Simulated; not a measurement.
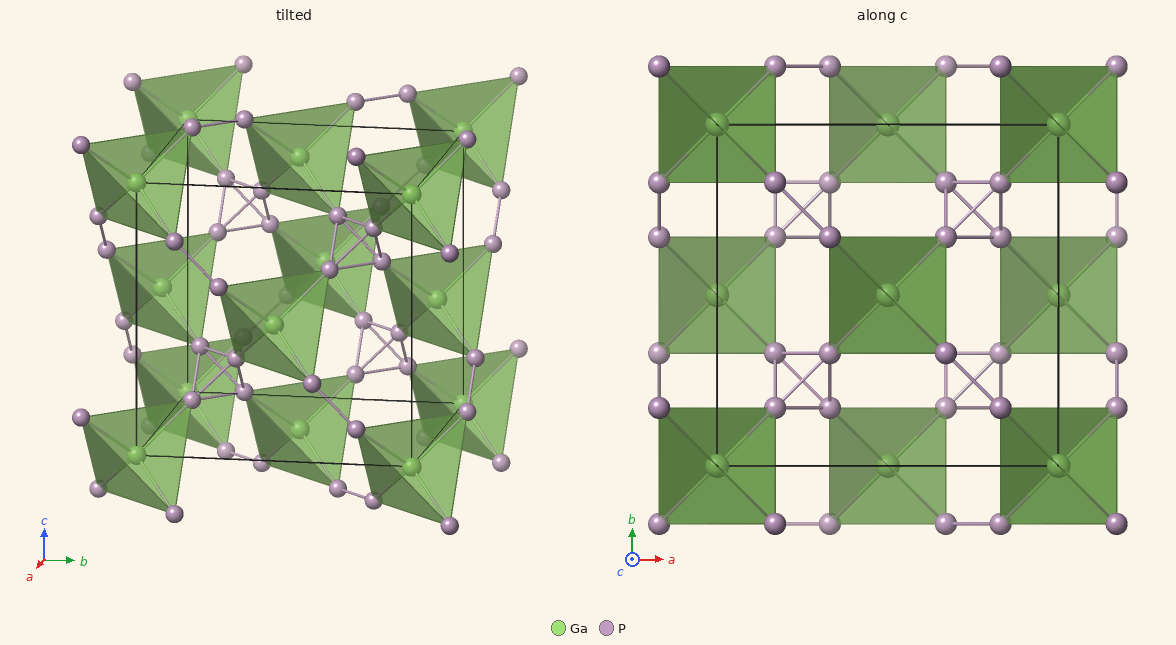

The figure gives a polyhedral picture of the atoms, viewed slightly off an axis and along the c axis. One conventional unit cell is outlined, and atoms on its boundary appear in each equivalent place. A few atoms beyond the faces are included. Cell: a = 9.90 Å, b = 9.90 Å, c = 9.90 Å, α = 90.00°, β = 90.00°, γ = 90.00°.

Origin of the cell: a random cell made by a generator, so it need not be a real form of the compound. Earlier steps of the study, as a rule a relaxation of our own, may have changed the cell and positions, so they can lie some per cent off the listed ones. The program was used for an electronic-structure calculation on it.

### Notes on the structure:

The formula is GaP₄. Space group F-43m (No. 216), lattice face-centred cubic. Content of the cell: 4 Ga, 16 P (Z = 4). The polyhedra are GaP4 tetrahedra; they share no atoms with one another. Around each Ga lie four P in a tetrahedral arrangement at about 2.9 Å. About every P there are three P and one Ga (about 2.2 Å to P, 2.9 Å to Ga). The bonds build a three-dimensional framework.

The numbers come from an electronic-structure code, DFT PBE, scalar-relativistic, plane waves, PAW, using a kinetic-energy cutoff of 420 eV, k-points about 0.14 Å⁻¹ apart, Gaussian smearing of 0.1 eV, no spin polarisation.

### Is the electronic structure metallic or gapped?

No gap: in this calculation bands cross the Fermi level.

### How charged are the atoms, by the Bader scheme?

Ga +0.39 e; P -0.10 e.

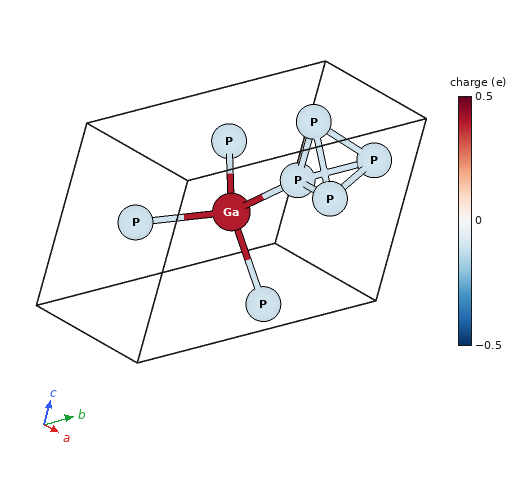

The atoms coloured by those charges. The run's cell of 5 atoms is drawn, so axes and origin can differ from the first picture.

### Does the calculation find this structure at rest?

Yes. The largest force is 0.02 eV/Å. The pressure is 0.0 GPa, close to zero.

The PBE single point behind this (5 atoms in its input) took 40 s on one thread of AMD EPYC 9R45 (Zen 5), with a peak memory of 0.69 GiB. Launch command: `dft run input.yaml --threads 1 --pin off --max-ram 2560MiB --backend cpu --events-out ev --progress --plain --runs-dir out`. The host was shared, and the program was a development build.
